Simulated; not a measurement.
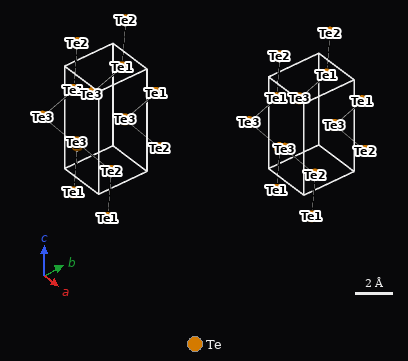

Two geometries of crystalline Te (built on the trigonal type) (coarse preliminary run), drawn at one scale. One is the start of a relaxation, the other its converged end. Style: ball-and-stick. Shown: the cell of the calculation, slightly off an axis.

These are results of DFT PBE, scalar-relativistic, plane waves, PAW, not measurements. (plane-wave cutoff 420 eV; k-point mesh 6 × 6 × 4; occupations gaussian; smearing width 0.05 eV; no spin polarisation; cell and atoms relaxed; force threshold 0.03 eV/Å; at most 60 steps)

**Which one is relaxed?**

The left one is the relaxed one. The largest moves relative to the cell, 0.19 Å, are those of Te1, Te2 and Te3. Te2 goes along +b. The drawn cell changes as follows: a = b 4.699 → 4.530 Å (−3.6 %), c 5.331 → 5.956 Å (+11.7 %); the volume changes by +3.9 %. Some distances before and after: Te1–Te2 2.554 → 2.883 Å. The space group stays P3_121 (No. 152). Over 5 accepted moves (6 points after the start) the energy falls by 1.136 eV per cell of the calculation. The largest force component goes from 3.5 to 0.011 eV/Å. Pressure: 13.94 GPa at the start and 0.02 GPa at the end. At 1 point the geometry stayed and the basis and grid were re-selected for the new cell (energy shift of 1.2 meV per cell of the calculation at most each time).

A run of the PBE cell relaxation behind this (3 atoms in its input) took 14 s (wall time) on 4 threads (processor not recorded). The program was a development build.
